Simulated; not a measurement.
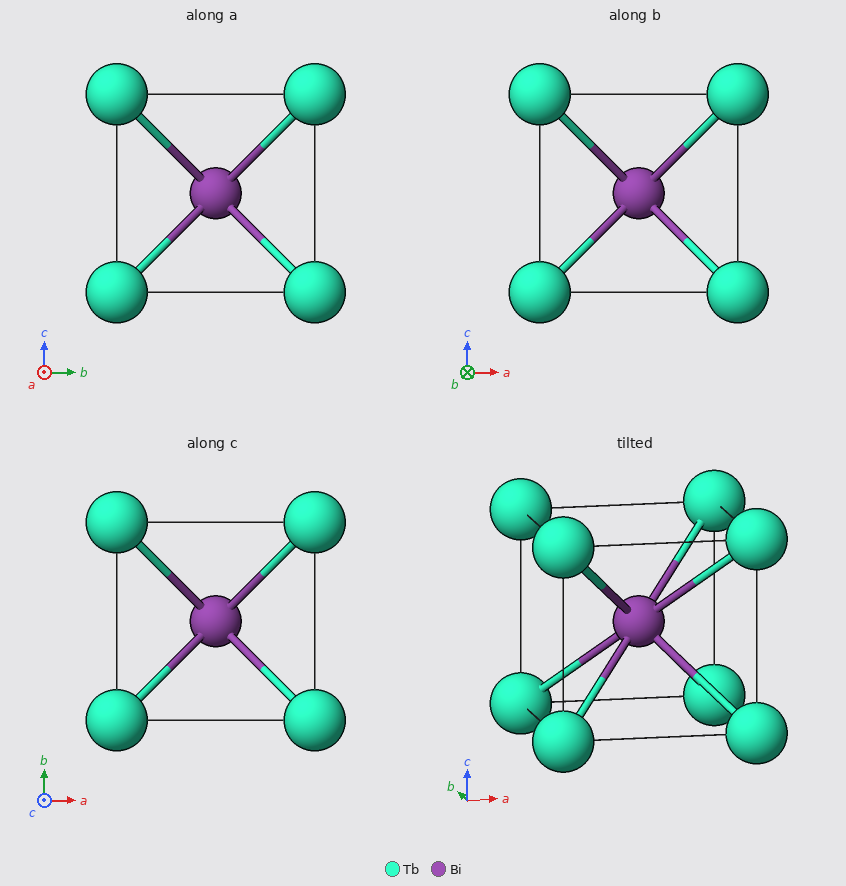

A ball-and-stick rendering, viewed along the a axis, along the b axis, along the c axis and slightly off an axis. The frame is the conventional unit cell; atoms at its boundary are shown with their periodic copies.

Lattice parameters: a = 3.8963 Å, b = 3.8963 Å, c = 3.8963 Å, α = 90.000°, β = 90.000°, γ = 90.000°.

**Turn the picture into a CIF in P1 with every atom of the cell.**

```cif
data_structure
_symmetry_space_group_name_H-M 'P 1'
_symmetry_Int_Tables_number 1
_cell_length_a 3.8963
_cell_length_b 3.8963
_cell_length_c 3.8963
_cell_angle_alpha 90.000
_cell_angle_beta 90.000
_cell_angle_gamma 90.000
_cell_volume 59.15
loop_
_atom_site_label
_atom_site_type_symbol
_atom_site_fract_x
_atom_site_fract_y
_atom_site_fract_z
_atom_site_occupancy
Tb1 Tb 0.0000 0.0000 0.0000 1
Bi1 Bi 0.5000 0.5000 0.5000 1
```

It goes back to a structure type filled with these elements by a generator (whether the compound takes this form wasn't checked). Earlier steps of the study, as a rule a relaxation of our own, may have changed the cell and positions, so they can lie some per cent off the listed ones. It was run through an electronic-structure code as a DFT input.

The PBE+U single point behind this (2 atoms in its input) took 5.5 s of wall time on 2 threads of Arm Neoverse V1, with a peak memory of 0.44 GiB. Launch command: `dft run input.yaml --threads 2 --pin off --max-ram 2662MiB --backend cpu --events-out ev --progress --plain --runs-dir out`. The host was shared, and the program was a development build.
